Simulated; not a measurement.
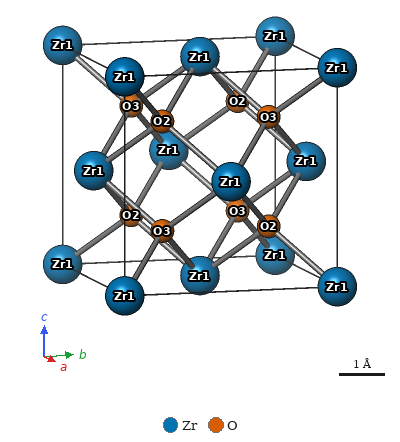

Figure 1. The structure as given in the input (ball-and-stick view of the cell 4 times as large as that of the calculation, set on its symmetry axes, seen slightly off an axis; atoms are numbered from 1 in the order of the input). An atom can appear more than once, as a periodic image.

**Geometry relaxation, with input and output: ZrO2 (part 1 of 2)**

- system: ZrO2 (Fm-3m, 3 atoms in the cell)
- method: DFT, PBE, PAW with the program's default frozen-core files, scalar-relativistic, no spin polarisation

The structure was built on a prototype by a generator; it need not be a known phase. It belongs to a series of runs on one base structure; here: cell relaxed at zero pressure. Figures and captions count atoms from 1; the log counts them from 0 in places.

Log:
```
Engine: dft, x86_64-unknown-linux-gnu
Pseudopotentials: kind: paw
Pseudopotential: Zr, paw, valence charge 12, recommended cutoff 420 eV (normal), Zr.paw
Pseudopotential: O, paw, valence charge 6, recommended cutoff 420 eV (normal), O.paw
Functional definition: PBE
  parameter kappa = 0.804
  parameter beta = 0.06672455060314922
  exchange = pbe_x(kappa = kappa, mu = beta*pi^2/3)
  correlation = pbe_c(beta = beta)
Crystal: 3 atoms, lattice volume = 30.000 Å³
Basis set: ecut = 420 eV, 561 PW (Γ), exchange–correlation on 48×48×48 points (8 copies of the dense FFT grid, shifted against one another)
Bands: 16, of which v1, the nominal top of the filled ones, is band 12 counted from 1 (11 counted from 0)
Symmetry: 48 space group operations
Space group: Fm-3m (ITA 225), of the structure as read, at distance tolerance 3.1e-5 Å
k-points: 56 of 1331
Non-local potential: Zr, projectors of the file, l = 0: 3, l = 1: 2, l = 2: 2, l = 3: 2
Non-local potential: O, projectors of the file, l = 0: 2, l = 1: 2, l = 2: 1
PAW form: soft (Blöchl's): semilocal exchange-correlation on the pseudo side does not see the compensation charge
PAW one-centre angular grid: Zr, 590 points (default); XC on 64 Gauss nodes
PAW one-centre angular grid: O, 110 points (default); XC on 64 Gauss nodes
Initial density: superposition of atomic densities (neutral atoms: chi_scale 0, normalization atom), corrected by the library's trained network
Initial wavefunctions: pseudopotential atomic-orbital guess
Functional: x = pbe(κ = 0.804, μ = 0.2195149727645171), c = pbe(β = 0.06672455060314922)
SCF iter   1: F=—  HF=-5323.499163 eV  |F-HF|=—  |Δ(HF+E_count)|=         —  Δρ=2.36e-3  dr2=7.97e-4  ethr=1.77e-3  ⟨swp⟩=5.8  Hψ=4405  notcnv=0
preconditioner: auto → none  [insulator: Δε(μ)=3.676 eV  Ē_g=17.972 eV  σ=0.050 eV  W_gap=1.00  n_scr=14 (ndim 8)  ℏωp=31.8 eV  f_vac=0.016  D(μ)=0.00/eV (n_scr^D=0)  ε∞_Penn≈4.1]
SCF iter   2: F=—  HF=-5323.498930 eV  |F-HF|=—  |Δ(HF+E_count)|=   2.33e-4  Δρ=1.34e-3  dr2=2.76e-4  ethr=3.32e-6  ⟨swp⟩=2.0  Hψ=2016  notcnv=0
SCF iter   3: F=—  HF=-5323.498962 eV  |F-HF|=—  |Δ(HF+E_count)|=   3.26e-5  Δρ=6.82e-4  dr2=3.02e-5  ethr=1.15e-6  ⟨swp⟩=2.0  Hψ=1263  notcnv=0
SCF iter   4: F=—  HF=-5323.499010 eV  |F-HF|=—  |Δ(HF+E_count)|=   4.74e-5  Δρ=1.92e-4  dr2=2.16e-6  ethr=1.26e-7  ⟨swp⟩=2.4  Hψ=1504  notcnv=0
iter 5 did not close the SCF: its close was put off for the readings that it lacked (scf_convergence_deferred on its scf_iter line)
SCF iter   5: F=-5323.499018 eV  HF=-5323.499018 eV  |F-HF|=1.58e-7  |Δ(HF+E_count)|=   7.85e-6  Δρ=2.80e-5  dr2=5.43e-8  ethr=9.02e-9  ⟨swp⟩=2.0  Hψ=1547  notcnv=0
SCF iter   6: F=-5323.499018 eV  HF=-5323.499018 eV  |F-HF|=1.41e-10  |Δ(HF+E_count)|=   1.78e-7  Δρ=2.72e-6  dr2=1.03e-9  ethr=2.26e-10  ⟨swp⟩=6.0  Hψ=5383  notcnv=0
SCF 1 converged in 6 iterations: F = -5323.499018 eV  dr2 = 1.03e-9
  greatest PAW one-centre occupation: 0.995 electrons in one spin orbital (limit 2), on the Zr atom at site 0 (counted from 0), in its partial waves of l = 0
relax step   1: F+E_penalty+E_count = -5323.49901784 eV  Δ(F+E_penalty+E_count) = +0.000e0 eV  max|allowed force component| = 2.602e-18 eV/Å  Δτ_max = 0.0000 Å  P = +32.589 GPa  Ω = 30.000 Å³  (6 SCF iters, dr2 threshold 1.00e-7 eV, accepted)
Crystal: 3 atoms, lattice volume = 33.494 Å³
Basis set: ecut = 420 eV, 645 PW (Γ), exchange–correlation on 48×48×48 points (8 copies of the dense FFT grid, shifted against one another)
Initial density: handed on by an earlier stage of this run
Initial wavefunctions: those handed on with the density
iter 1 solved again at ethr=4.59e-4 eV; its pass at ethr=3.10e-3 eV (dr2=1.10e-1 eV) is discarded
SCF iter   1: F=—  HF=-5323.815766 eV  |F-HF|=—  |Δ(HF+E_count)|=         —  Δρ=2.01e-2  dr2=1.11e-1  ethr=4.59e-4  ⟨swp⟩=1.0  Hψ=6005  notcnv=0
preconditioner: auto → none  [insulator: Δε(μ)=3.167 eV  Ē_g=17.074 eV  σ=0.050 eV  W_gap=1.00  n_scr=14 (ndim 8)  ℏωp=30.1 eV  f_vac=0.044  D(μ)=0.00/eV (n_scr^D=0)  ε∞_Penn≈4.1]
SCF iter   2: F=—  HF=-5323.801156 eV  |F-HF|=—  |Δ(HF+E_count)|=   1.46e-2  Δρ=1.22e-2  dr2=4.51e-2  ethr=4.59e-4  ⟨swp⟩=2.0  Hψ=1575  notcnv=0
SCF iter   3: F=—  HF=-5323.790556 eV  |F-HF|=—  |Δ(HF+E_count)|=   1.06e-2  Δρ=2.92e-3  dr2=2.89e-3  ethr=1.88e-4  ⟨swp⟩=2.0  Hψ=1467  notcnv=0
SCF iter   4: F=—  HF=-5323.790889 eV  |F-HF|=—  |Δ(HF+E_count)|=   3.33e-4  Δρ=8.20e-4  dr2=1.77e-4  ethr=1.21e-5  ⟨swp⟩=2.0  Hψ=1290  notcnv=0
SCF iter   5: F=—  HF=-5323.790917 eV  |F-HF|=—  |Δ(HF+E_count)|=   2.86e-5  Δρ=8.57e-5  dr2=1.65e-6  ethr=7.37e-7  ⟨swp⟩=2.2  Hψ=1300  notcnv=0
SCF iter   6: F=-5323.790920 eV  HF=-5323.790920 eV  |F-HF|=1.97e-8  |Δ(HF+E_count)|=   3.06e-6  Δρ=8.82e-6  dr2=1.18e-8  ethr=1.25e-9  ⟨swp⟩=8.8  Hψ=5505  notcnv=0
SCF 2 converged in 6 iterations: F = -5323.790920 eV  dr2 = 1.18e-8
relax step   2: F+E_penalty+E_count = -5323.79092041 eV  Δ(F+E_penalty+E_count) = -2.919e-1 eV  max|allowed force component| = 5.397e-18 eV/Å  Δτ_max = 0.0000 Å  P = -1.481 GPa  Ω = 33.494 Å³  energy of the carried Pulay correction = -1.616e-2 eV  (6 SCF iters, dr2 threshold 3.00e-7 eV, accepted)
Crystal: 3 atoms, lattice volume = 33.326 Å³
iter 1 solved again at ethr=9.40e-7 eV; its pass at ethr=3.10e-3 eV (dr2=2.25e-4 eV) is discarded
SCF iter   1: F=—  HF=-5323.792701 eV  |F-HF|=—  |Δ(HF+E_count)|=         —  Δρ=8.35e-4  dr2=1.89e-4  ethr=9.40e-7  ⟨swp⟩=2.2  Hψ=5390  notcnv=0
preconditioner: auto → none  [insulator: Δε(μ)=3.371 eV  Ē_g=17.175 eV  σ=0.050 eV  W_gap=1.00  n_scr=14 (ndim 8)  ℏωp=30.2 eV  f_vac=0.027  D(μ)=0.00/eV (n_scr^D=0)  ε∞_Penn≈4.1]
SCF iter   2: F=—  HF=-5323.792563 eV  |F-HF|=—  |Δ(HF+E_count)|=   1.38e-4  Δρ=5.12e-4  dr2=7.89e-5  ethr=7.87e-7  ⟨swp⟩=2.0  Hψ=1344  notcnv=0
SCF iter   3: F=—  HF=-5323.792545 eV  |F-HF|=—  |Δ(HF+E_count)|=   1.83e-5  Δρ=1.26e-4  dr2=5.12e-6  ethr=3.29e-7  ⟨swp⟩=2.0  Hψ=1242  notcnv=0
SCF iter   4: F=—  HF=-5323.792545 eV  |F-HF|=—  |Δ(HF+E_count)|=   3.05e-7  Δρ=3.57e-5  dr2=3.22e-7  ethr=2.13e-8  ⟨swp⟩=2.0  Hψ=1247  notcnv=0
SCF iter   5: F=-5323.792545 eV  HF=-5323.792545 eV  |F-HF|=4.19e-9  |Δ(HF+E_count)|=   2.19e-7  Δρ=4.05e-6  dr2=3.40e-9  ethr=1.25e-9  ⟨swp⟩=7.9  Hψ=4987  notcnv=0
SCF 3 converged in 5 iterations: F = -5323.792545 eV  dr2 = 3.40e-9
relax step   3: F+E_penalty+E_count = -5323.79254517 eV  Δ(F+E_penalty+E_count) = -1.625e-3 eV  max|allowed force component| = 7.903e-18 eV/Å  Δτ_max = 0.0000 Å  P = -0.196 GPa  Ω = 33.326 Å³  energy of the carried Pulay correction = -1.542e-2 eV  (5 SCF iters, dr2 threshold 3.00e-7 eV, accepted)
Crystal: 3 atoms, lattice volume = 33.300 Å³
iter 1 solved again at ethr=2.34e-8 eV; its pass at ethr=3.10e-3 eV (dr2=5.62e-6 eV) is discarded
SCF iter   1: F=—  HF=-5323.792785 eV  |F-HF|=—  |Δ(HF+E_count)|=         —  Δρ=1.30e-4  dr2=4.68e-6  ethr=2.34e-8  ⟨swp⟩=2.1  Hψ=5277  notcnv=0
preconditioner: auto → none  [insulator: Δε(μ)=3.367 eV  Ē_g=17.179 eV  σ=0.050 eV  W_gap=1.00  n_scr=14 (ndim 8)  ℏωp=30.2 eV  f_vac=0.027  D(μ)=0.00/eV (n_scr^D=0)  ε∞_Penn≈4.1]
SCF iter   2: F=—  HF=-5323.792674 eV  |F-HF|=—  |Δ(HF+E_count)|=   1.11e-4  Δρ=8.49e-5  dr2=2.17e-6  ethr=1.95e-8  ⟨swp⟩=2.0  Hψ=1344  notcnv=0
SCF iter   3: F=—  HF=-5323.792673 eV  |F-HF|=—  |Δ(HF+E_count)|=   4.98e-7  Δρ=1.96e-5  dr2=1.29e-7  ethr=9.04e-9  ⟨swp⟩=2.0  Hψ=1236  notcnv=0
SCF iter   4: F=-5323.792673 eV  HF=-5323.792673 eV  |F-HF|=4.99e-9  |Δ(HF+E_count)|=   2.21e-8  Δρ=5.70e-6  dr2=8.94e-9  ethr=4.02e-10  ⟨swp⟩=7.0  Hψ=4808  notcnv=0
SCF 4 converged in 4 iterations: F = -5323.792673 eV  dr2 = 8.94e-9
relax step   4: F+E_penalty+E_count = -5323.79267347 eV  Δ(F+E_penalty+E_count) = -1.283e-4 eV  max|allowed force component| = 5.975e-18 eV/Å  Δτ_max = 0.0000 Å  P = +0.001 GPa  Ω = 33.300 Å³  energy of the carried Pulay correction = -1.531e-2 eV  (4 SCF iters, dr2 threshold 9.64e-8 eV, accepted)
Basis set: ecut = 420 eV, 645 PW (Γ), exchange–correlation on 50×50×50 points (8 copies of the dense FFT grid, shifted against one another)
Initial wavefunctions: pseudopotential atomic-orbital guess (no wavefunctions were taken with the density)
iter 1 solved again at ethr=4.05e-7 eV; its pass at ethr=3.10e-3 eV (dr2=9.72e-5 eV) is discarded
SCF iter   1: F=—  HF=-5323.819392 eV  |F-HF|=—  |Δ(HF+E_count)|=         —  Δρ=1.32e-3  dr2=9.49e-5  ethr=4.05e-7  ⟨swp⟩=3.0  Hψ=6352  notcnv=0
preconditioner: auto → none  [insulator: Δε(μ)=3.367 eV  Ē_g=17.179 eV  σ=0.050 eV  W_gap=1.00  n_scr=14 (ndim 8)  ℏωp=30.2 eV  f_vac=0.025  D(μ)=0.00/eV (n_scr^D=0)  ε∞_Penn≈4.1]
SCF iter   2: F=—  HF=-5323.819635 eV  |F-HF|=—  |Δ(HF+E_count)|=   2.43e-4  Δρ=6.35e-4  dr2=4.95e-5  ethr=3.95e-7  ⟨swp⟩=2.0  Hψ=1344  notcnv=0
SCF iter   3: F=—  HF=-5323.819669 eV  |F-HF|=—  |Δ(HF+E_count)|=   3.35e-5  Δρ=3.77e-4  dr2=1.54e-5  ethr=2.06e-7  ⟨swp⟩=2.0  Hψ=1264  notcnv=0
SCF iter   4: F=—  HF=-5323.819679 eV  |F-HF|=—  |Δ(HF+E_count)|=   9.95e-6  Δρ=4.24e-5  dr2=1.52e-7  ethr=6.40e-8  ⟨swp⟩=2.0  Hψ=1327  notcnv=0
SCF iter   5: F=—  HF=-5323.819680 eV  |F-HF|=—  |Δ(HF+E_count)|=   1.09e-6  Δρ=7.60e-6  dr2=5.35e-9  ethr=6.34e-10  ⟨swp⟩=2.8  Hψ=1652  notcnv=0
SCF iter   6: F=-5323.819680 eV  HF=-5323.819680 eV  |F-HF|=1.18e-11  |Δ(HF+E_count)|=   8.57e-9  Δρ=3.44e-7  dr2=2.31e-11  ethr=1.00e-12  ⟨swp⟩=4.6  Hψ=4793  notcnv=0
SCF 5 converged in 6 iterations: F = -5323.819680 eV  dr2 = 2.31e-11
relax step   5: F+E_penalty+E_count = -5323.81967973 eV  Δ(F+E_penalty+E_count) = -2.701e-2 eV  max|allowed force component| = 6.746e-18 eV/Å  Δτ_max = 0.0000 Å  P = +1.239 GPa  Ω = 33.300 Å³  stress off target by 1.24e0 GPa  SCF on the basis re-selected at this cell (its energy is not comparable with the rows above)  (6 SCF iters)
basis re-selected at this cell: Δ(F+E_penalty+E_count) = -2.701e-2 eV, ΔP = +1.238 GPa vs the last step (what re-selecting the basis moved, of the pressure what is left beyond the Pulay correction that the steps carried, after the strain that the cell walked since its last selection, with what the two solves' SCF thresholds leave and, on support functions, any second-order correction that the steps lacked; it is no measure of the basis error at this ecutwfc). The dense FFT grid was sized anew with the basis: this SCF ran on 25×25×25 points, the steps before it on 24×24×24, so part of this shift can come from that change (see relax.cell in the input reference). This SCF's stress stands 1.24e0 GPa from its target on what of the cell is left free (relax.cell.stress_tol is 5.00e-2 GPa) and its largest allowed force component is 6.75e-18 eV/Å (relax.f_tol is 5.00e-3 eV/Å): not within both, so this SCF does not close the relaxation
Crystal: 3 atoms, lattice volume = 33.461 Å³
iter 1 solved again at ethr=8.74e-7 eV; its pass at ethr=3.10e-3 eV (dr2=2.10e-4 eV) is discarded
SCF iter   1: F=—  HF=-5323.819570 eV  |F-HF|=—  |Δ(HF+E_count)|=         —  Δρ=7.76e-4  dr2=1.68e-4  ethr=8.74e-7  ⟨swp⟩=2.2  Hψ=5459  notcnv=0
preconditioner: auto → none  [insulator: Δε(μ)=3.343 eV  Ē_g=17.141 eV  σ=0.050 eV  W_gap=1.00  n_scr=14 (ndim 8)  ℏωp=30.1 eV  f_vac=0.027  D(μ)=0.00/eV (n_scr^D=0)  ε∞_Penn≈4.1]
SCF iter   2: F=—  HF=-5323.819656 eV  |F-HF|=—  |Δ(HF+E_count)|=   8.59e-5  Δρ=4.82e-4  dr2=6.96e-5  ethr=6.99e-7  ⟨swp⟩=2.0  Hψ=1344  notcnv=0
SCF iter   3: F=—  HF=-5323.819640 eV  |F-HF|=—  |Δ(HF+E_count)|=   1.61e-5  Δρ=1.19e-4  dr2=4.81e-6  ethr=2.90e-7  ⟨swp⟩=2.0  Hψ=1239  notcnv=0
SCF iter   4: F=—  HF=-5323.819640 eV  |F-HF|=—  |Δ(HF+E_count)|=   3.32e-7  Δρ=3.36e-5  dr2=3.10e-7  ethr=2.00e-8  ⟨swp⟩=2.1  Hψ=1255  notcnv=0
SCF iter   5: F=-5323.819641 eV  HF=-5323.819641 eV  |F-HF|=4.51e-9  |Δ(HF+E_count)|=   2.13e-7  Δρ=3.99e-6  dr2=3.34e-9  ethr=1.25e-9  ⟨swp⟩=7.9  Hψ=5016  notcnv=0
SCF 6 converged in 5 iterations: F = -5323.819641 eV  dr2 = 3.34e-9
relax step   6: F+E_penalty+E_count = -5323.81964066 eV  Δ(F+E_penalty+E_count) = +3.907e-5 eV  max|allowed force component| = 7.517e-18 eV/Å  Δτ_max = 0.0000 Å  P = +0.074 GPa  Ω = 33.461 Å³  energy of the carried Pulay correction = -6.958e-4 eV  (5 SCF iters, dr2 threshold 3.00e-7 eV, accepted)
Crystal: 3 atoms, lattice volume = 33.471 Å³
iter 1 solved again at ethr=3.86e-9 eV; its pass at ethr=3.10e-3 eV (dr2=9.26e-7 eV) is discarded
SCF iter   1: F=—  HF=-5323.819489 eV  |F-HF|=—  |Δ(HF+E_count)|=         —  Δρ=5.06e-5  dr2=7.49e-7  ethr=3.86e-9  ⟨swp⟩=1.9  Hψ=5263  notcnv=0
preconditioner: auto → none  [insulator: Δε(μ)=3.349 eV  Ē_g=17.141 eV  σ=0.050 eV  W_gap=1.00  n_scr=14 (ndim 8)  ℏωp=30.1 eV  f_vac=0.025  D(μ)=0.00/eV (n_scr^D=0)  ε∞_Penn≈4.1]
SCF iter   2: F=—  HF=-5323.819599 eV  |F-HF|=—  |Δ(HF+E_count)|=   1.10e-4  Δρ=3.70e-5  dr2=4.06e-7  ethr=3.12e-9  ⟨swp⟩=2.0  Hψ=1512  notcnv=0
SCF iter   3: F=—  HF=-5323.819599 eV  |F-HF|=—  |Δ(HF+E_count)|=   9.24e-8  Δρ=7.99e-6  dr2=2.29e-8  ethr=1.69e-9  ⟨swp⟩=2.0  Hψ=1225  notcnv=0
SCF iter   4: F=-5323.819599 eV  HF=-5323.819599 eV  |F-HF|=6.30e-10  |Δ(HF+E_count)|=   7.47e-9  Δρ=2.32e-6  dr2=1.73e-9  ethr=5.72e-11  ⟨swp⟩=6.9  Hψ=4635  notcnv=0
SCF 7 converged in 4 iterations: F = -5323.819599 eV  dr2 = 1.73e-9
relax step   7: F+E_penalty+E_count = -5323.81959894 eV  Δ(F+E_penalty+E_count) = +4.171e-5 eV  max|allowed force component| = 8.866e-18 eV/Å  Δτ_max = 0.0000 Å  P = +0.003 GPa  Ω = 33.471 Å³  energy of the carried Pulay correction = -7.400e-4 eV  (4 SCF iters, dr2 threshold 1.37e-8 eV, accepted)
iter 1 solved again at ethr=3.86e-8 eV; its pass at ethr=3.10e-3 eV (dr2=9.26e-6 eV) is discarded
SCF iter   1: F=—  HF=-5323.820070 eV  |F-HF|=—  |Δ(HF+E_count)|=         —  Δρ=1.37e-4  dr2=1.88e-7  ethr=3.86e-8  ⟨swp⟩=3.4  Hψ=6934  notcnv=0
SCF iter   2: F=—  HF=-5323.820232 eV  |F-HF|=—  |Δ(HF+E_count)|=   1.62e-4  Δρ=6.79e-5  dr2=4.45e-8  ethr=7.81e-10  ⟨swp⟩=2.0  Hψ=1568  notcnv=0
SCF iter   3: F=—  HF=-5323.820249 eV  |F-HF|=—  |Δ(HF+E_count)|=   1.67e-5  Δρ=7.65e-6  dr2=5.41e-9  ethr=1.85e-10  ⟨swp⟩=2.3  Hψ=1261  notcnv=0
SCF iter   4: F=—  HF=-5323.820249 eV  |F-HF|=—  |Δ(HF+E_count)|=   1.34e-7  Δρ=2.96e-6  dr2=2.45e-9  ethr=2.26e-11  ⟨swp⟩=2.0  Hψ=1344  notcnv=0
SCF iter   5: F=—  HF=-5323.820249 eV  |F-HF|=—  |Δ(HF+E_count)|=  8.59e-10  Δρ=1.03e-6  dr2=2.65e-10  ethr=1.02e-11  ⟨swp⟩=2.3  Hψ=1132  notcnv=0
SCF iter   6: F=-5323.820249 eV  HF=-5323.820249 eV  |F-HF|=2.73e-12  |Δ(HF+E_count)|=  1.96e-10  Δρ=1.58e-7  dr2=5.89e-12  ethr=1.00e-12  ⟨swp⟩=4.2  Hψ=4250  notcnv=0
SCF 8 converged in 6 iterations: F = -5323.820249 eV  dr2 = 5.89e-12
relax step   8: F+E_penalty+E_count = -5323.82024867 eV  Δ(F+E_penalty+E_count) = -6.497e-4 eV  max|allowed force component| = 9.396e-18 eV/Å  Δτ_max = 0.0000 Å  P = +0.015 GPa  Ω = 33.471 Å³  stress off target by 1.50e-2 GPa  SCF on the basis re-selected at this cell (its energy is not comparable with the rows above)  (6 SCF iters)
```

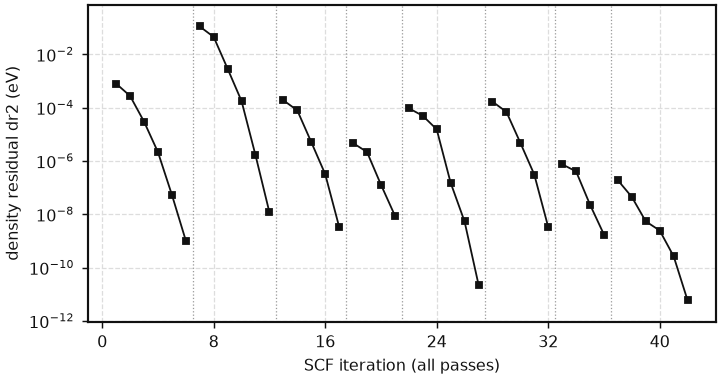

Figure 2. Convergence of the self-consistent field: density residual dr2 against the SCF iteration. The dotted lines part the SCF passes of the relaxation: geometry steps, rejected trials and re-solves on a re-selected basis. The 8 passes take 4 to 6 iterations each, 42 in all.

Cost: the run behind this (3 atoms in its input) needed 15 s of wall time on 2 threads of Intel Xeon at 2.5 GHz (Skylake/Cascade Lake), with a peak memory of 0.37 GiB. Launch command: `dft run input.yaml --threads 2 --pin off --max-ram 5120MiB --backend cpu --events-out ev --progress --plain --runs-dir out`. The host was shared with other jobs. The program was a development build.
